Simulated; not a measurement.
System: Hf$_{3}$ZrTe$_{8}$.

Input

```
crystal:
  lattice:
    - [7.1590171, -3.9768899, 0.0]
    - [7.1590171, 3.9768899, 0.0]
    - [-0.0040156, 0.0, 6.8903381]
  atoms:
    - { symbol: Zr, position: [0.5, 0.5, 0.0] }
    - { symbol: Hf, position: [0.0, 0.0, 0.0] }
    - { symbol: Hf, position: [0.749527, 0.250473, 0.5] }
    - { symbol: Hf, position: [0.250473, 0.749527, 0.5] }
    - { symbol: Te, position: [0.123642, 0.123642, 0.333185] }
    - { symbol: Te, position: [0.624414, 0.624414, 0.335518] }
    - { symbol: Te, position: [0.875856, 0.372761, 0.832254] }
    - { symbol: Te, position: [0.372761, 0.875856, 0.832254] }
    - { symbol: Te, position: [0.124144, 0.627239, 0.167746] }
    - { symbol: Te, position: [0.627239, 0.124144, 0.167746] }
    - { symbol: Te, position: [0.876358, 0.876358, 0.666815] }
    - { symbol: Te, position: [0.375586, 0.375586, 0.664482] }
basis:
  ecutwfc: 500
kpoints:
  mp_grid: { grid: [6, 6, 6] }
  band_path:
    path:
      - [[0.0, 0.0, 0.0], [-0.32714726, 0.32714726, 0.0]]
      - [[-0.67285274, -0.32714726, 0.0], [-0.5, -0.5, 0.0], [0.0, 0.0, 0.0], [-0.5, -0.5, 0.5], [-0.67294617, -0.32705383, 0.5]]
      - [[-0.32705383, 0.32705383, 0.5], [0.0, 0.0, 0.5], [0.0, 0.0, 0.0]]
      - [[-0.5, 0.0, 0.5], [0.0, 0.0, 0.0], [-0.5, 0.0, 0.0]]
    npoints: 10
hamiltonian:
  xc: r2scan
scf:
  occupations: { method: gaussian, width: 0.1 }
  n_extra_bands: 30
output:
  forces: true
  stress: true
  eigenvalues: true
  populations: true
  dos: { projected: true, de: 0.02, nscf_kmesh: { grid: [8, 8, 8] } }
  bader: false
  write_density: true
  write_potential: true
  elf: true
  volumetric_format: npy
```

Launched as:

```sh
dft run input.yaml --threads 4 --pin off --max-ram 8192MiB --backend cpu --events-out ev --progress --plain --runs-dir out
```

Below, planes, directions and counts refer to the conventional cell (a = 14.32 Å, b = 7.95 Å, c = 6.89 Å, α = 90.00°, β = 90.03°, γ = 90.00°).

Space group C2/m; a structure generated by program, which may or may not match a known phase.

Theory: DFT r2SCAN, scalar-relativistic, plane waves, PAW.

Question: What will maps of the valence pseudo-density and electron localisation function show?

Answer: Hf–Te (2.90 Å): the density is about 0.36 e/Å³ at the midpoint; the ELF peaks at about 0.70 in the valence shell of Te, 1.3 Å from its nucleus, and is about 0.60 at the midpoint.
Zr–Te (2.92 Å): the density is about 0.34 e/Å³ at the midpoint; the ELF peaks at about 0.70 in the valence shell of Te, 1.3 Å from its nucleus, and is about 0.60 at the midpoint.

Question: Does the calculation make it a metal, or give it a gap?

Answer: It has no gap at the Fermi level in this calculation.

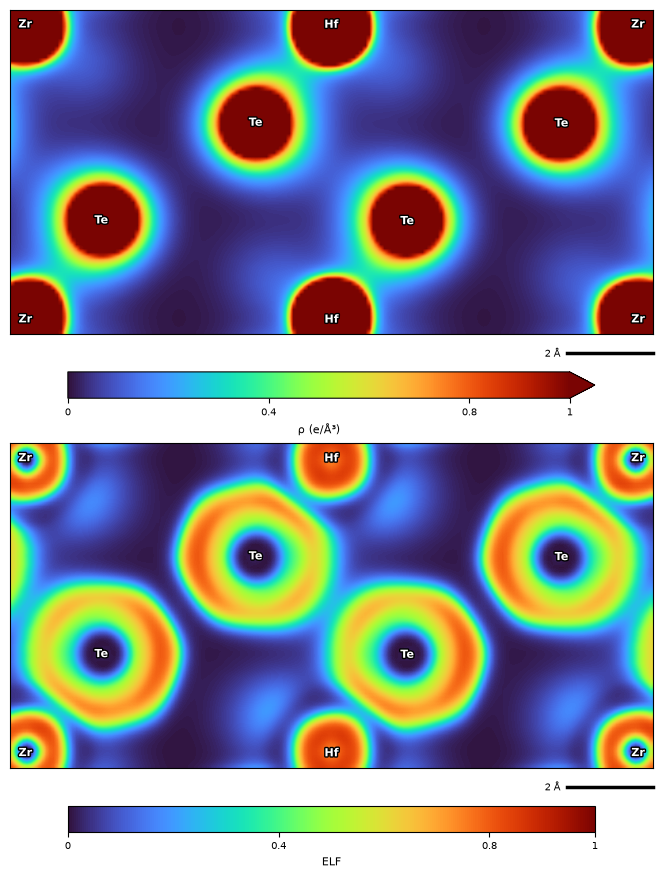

Computed valence pseudo-density and electron localisation function on the (010) plane of the conventional cell, in this order. 

In a PAW calculation such maps are meaningful between the atoms, not at the nuclei.

Timing: the r2SCAN single point behind this (12 atoms in its input) took 6.6 min of wall time on 4 threads of Intel Xeon Platinum 8375C (Ice Lake), with a peak memory of 6.8 GiB. The host was shared, so the time is rough. The program was a development build.
